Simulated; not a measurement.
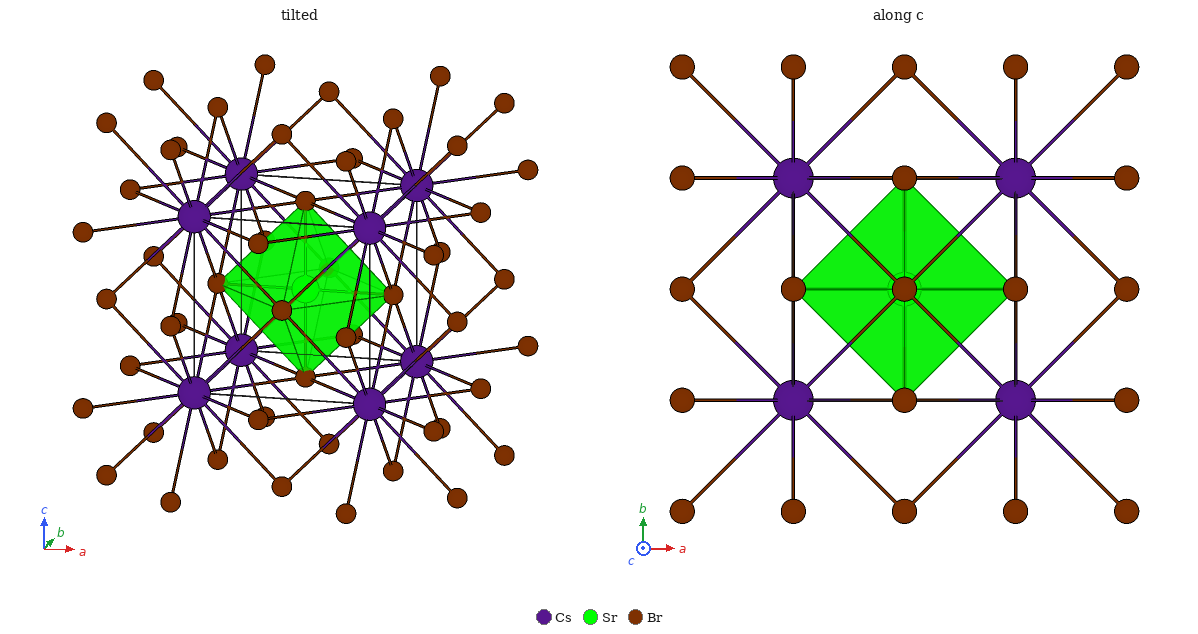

This polyhedral model is shown slightly off an axis and along the c axis. The conventional unit cell is drawn as a box. Some atoms of the next cells are drawn as well.

CsSrBr$_{3}$, cubic perovskite, space group Pm-3m (No. 221), a = 6.054 Å, b = 6.054 Å, c = 6.054 Å, α = 90.00°, β = 90.00°, γ = 90.00°. The initial geometry was a structure type filled with these elements by a generator (whether the compound takes this form wasn't checked). The cell was then strained or its atoms displaced on purpose. It was the input of a calculation with the program.

This one geometry was computed with an electronic-structure code (DFT, plane waves, PAW) at three levels of theory: r2SCAN, PBE and HSE06. It was relaxed with r2SCAN and then strained.

Question: How does the band gap change with the level of theory?

Answer: PBE: a gap of 4.14 eV, indirect; r2SCAN: a gap of 4.82 eV, indirect; HSE06: a gap of 5.27 eV, indirect.

Question: Collect the results in a table.

Answer:
| level | cutoff (eV) | k-mesh of the run's cell | gap (eV) | pressure (GPa) |
| --- | --- | --- | --- | --- |
| r2SCAN | 500 | 4×4×4 | 4.82 | -0.8 |
| PBE | 420 | 4×4×4 | 4.14 | -0.3 |
| HSE06 | 420 | 4×4×4 | 5.27 | -0.5 |

Gaps are taken on the k-mesh, the band path or extra points of each run.

Wall time of the runs with 5 atoms in the input: PBE single point, 1.3 s; r2SCAN single point, 2.8 s; HSE06 single point, 58 s. They ran on 4 threads of Arm Neoverse V2. Launch command: `dft run input.yaml --threads 4 --pin off --max-ram 4608MiB --backend cpu --events-out ev --progress --plain --runs-dir out`. Each time covers all that its run computed. The hosts were shared, and the program was a development build.
